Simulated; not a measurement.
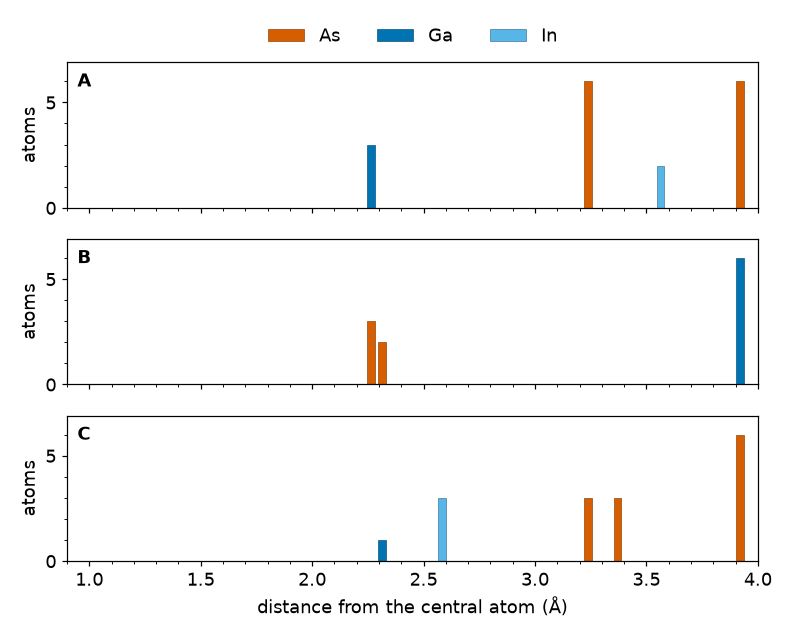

Neighbour shells computed from the structure of InGaAs3: each bar gives the number of atoms of one element at one distance (within 0.03 Å) from a central atom. Basis of the simulation: the geometry relaxed (final pressure about 26 GPa) with DFT, PAW plane waves, pbesol; the starting structure was generated, so it need not be a known form of this composition.

```
a = 3.919 Å, b = 3.919 Å, c = 14.252 Å, α = 90.00°, β = 90.00°, γ = 120.00°
As1  0.3333  0.6667  0.5876
As2  0.6667  0.3333  0.0876
As3  0.3333  0.6667  0.9124
As4  0.6667  0.3333  0.4124
As5  0.0000  0.0000  0.7500
As6  0.0000  0.0000  0.2500
Ga7  0.3333  0.6667  0.7500
Ga8  0.6667  0.3333  0.2500
In9  0.0000  0.0000  0.5000
In10  0.0000  0.0000  0.0000
```

**Which atom of the list is the centre of each panel?**

panel A: As5 (or an equivalent site: As6); panel B: Ga7 (or an equivalent site: Ga8); panel C: As1 (or an equivalent site: As2, As3, As4).

**List the closest shells (up to six) of each central atom.**

Panel A: 3 Ga at 2.26 Å, 6 As at 3.24 Å, 2 In at 3.56 Å, 6 As at 3.92 Å
Panel B: 3 As at 2.26 Å, 2 As at 2.31 Å, 6 Ga at 3.92 Å
Panel C: 1 Ga at 2.31 Å, 3 In at 2.58 Å, 3 As at 3.24 Å, 3 As at 3.37 Å, 6 As at 3.92 Å

Run time: the run behind this (10 atoms in its input) took 90 s on 2 threads of Arm Neoverse V2. Launch command: `dft run input.yaml --threads 2 --pin off --max-ram 3584MiB --backend cpu --events-out ev --progress --plain --runs-dir out`. The host was shared with other jobs. The program was a development build.
